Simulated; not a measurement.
System: Si, space group Fd-3m (No. 227).

Starting cell:
```xyz
2
Lattice="0.0000 2.7175 2.7175 2.7175 0.0000 2.7175 2.7175 2.7175 0.0000" Properties=species:S:1:pos:R:3 pbc="T T T"
Si    2.7175    2.7175    2.7175
Si    4.0763    4.0763    4.0763
```

Input of one of the runs behind the figure:
```
crystal:
  lattice:
    - [0.0, 2.6808053789, 2.6808053789]
    - [2.6808053789, 0.0, 2.6808053789]
    - [2.6808053789, 2.6808053789, 0.0]
  atoms:
    - { symbol: Si, position: [0.5, 0.5, 0.5] }
    - { symbol: Si, position: [0.75, 0.75, 0.75] }
hamiltonian:
  xc: pbesol
  pseudopotentials:
    kind: paw
    paw:
      Si: "pseudopotentials/Si.paw"
basis:
  ecutwfc: 420
  fft_grid_basis: typed
kpoints:
  mp_grid: { grid: [9, 9, 9], shift: [0, 0, 0] }
magnetization:
  spin_polarized: false
scf:
  occupations: { method: fermi_dirac, width: 0.05 }
output:
  stress: true
```

How it was computed, with an electronic-structure code: plane-wave DFT, scalar-relativistic PAW made under PBE with cores redone for the functional, no dispersion; the given relaxed cell is scaled uniformly, energy at zero smearing counts from the unscaled cell, pressure at the given Fermi-Dirac smearing is positive in compression. Level: PBEsol, no spin polarisation.

- wave cutoff: 420 eV
- smearing width: 0.05 eV
- k mesh: 9×9×9

V(given) is 20.07 Å³/atom.

Describe the result: the energy change per atom and pressure against V/V(given). The V/V(given) takes the values 0.88, 0.92, 0.96, 1.00, 1.04, 1.08, 1.12.

A third-order Birch–Murnaghan fit gives V0 = 20.05 Å³/atom, B0 = 93.5 GPa and B′ = 4.2. The energy change per atom is 104 meV at V/V(given) 0.88 and 70 meV at 1.12; the lowest computed point is at V/V(given) 1.00 (0 meV), and no other minimum shows. The pressure falls from 15.52 GPa at V/V(given) 0.88 to −8.36 GPa at 1.12, and changes sign near 1.00.

| V/V(given) | energy change per atom (meV) | pressure (GPa) |
| --- | --- | --- |
| 0.88 | 104 | 15.52 |
| 0.92 | 43 | 9.22 |
| 0.96 | 10 | 4.09 |
| 1.00 | 0 | −0.07 |
| 1.04 | 9 | −3.44 |
| 1.08 | 33 | −6.17 |
| 1.12 | 70 | −8.36 |

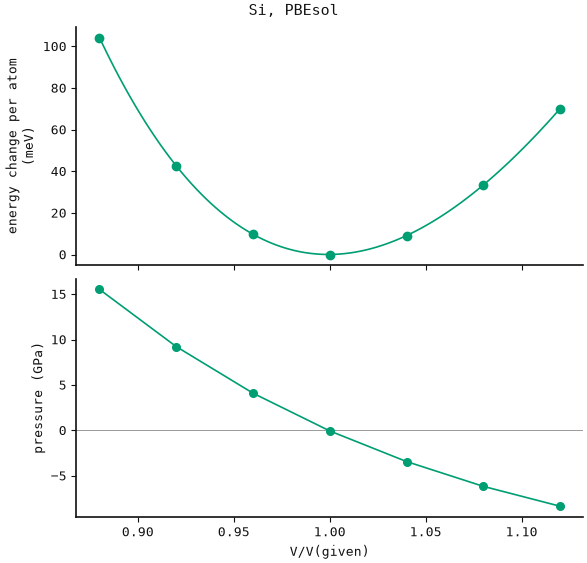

Time and hardware: 7 timed runs behind this (PBEsol equation of state; inputs of 2 atoms) took 0.92 to 1.3 s of wall time each (median 1.1 s), on one thread (processor not recorded). The program was a development build.
